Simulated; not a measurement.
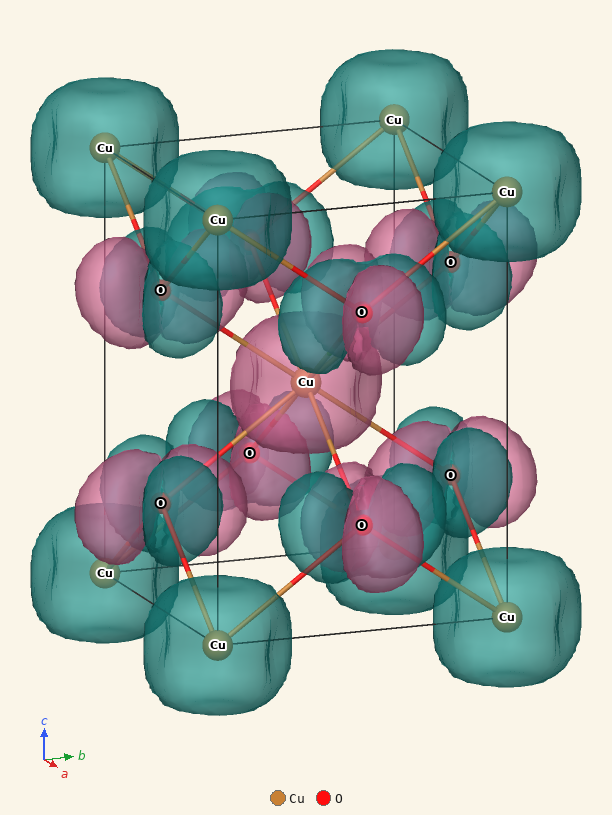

*CuO$_{2}$. Isosurfaces of the spin density (up minus down) at +0.02 (teal) and −0.02 e/Å³ (pink), seen slightly off an axis. Sticks mark near contacts.*

Space group Fm-3m (the run itself found P4/mmm); started from the fluorite prototype, which need not be the ambient phase; spin-polarised.

Computed with an electronic-structure code, DFT PBEsol, scalar-relativistic, plane waves, PAW.

The density is the valence pseudo-density of a PAW calculation; it isn't the true density close to the nuclei.

> Describe the spin distribution.

The largest spin moments sit on Cu: +0.4 μB and −0.4 μB in one cell of 6 atoms: antiferromagnetic in this solution, which needn't be the ground state, with some nearest magnetic neighbours parallel and some opposed. The cell of the calculation (6 atoms) carries 0.0 μB of net spin moment.

Cost: a run of the PBEsol single point behind this (6 atoms in its input) took 29 s of wall time on one thread of Intel Xeon Platinum 8488C (Sapphire Rapids), with a peak memory of 0.75 GiB. The host was shared, so the time is rough. The program was a development build.
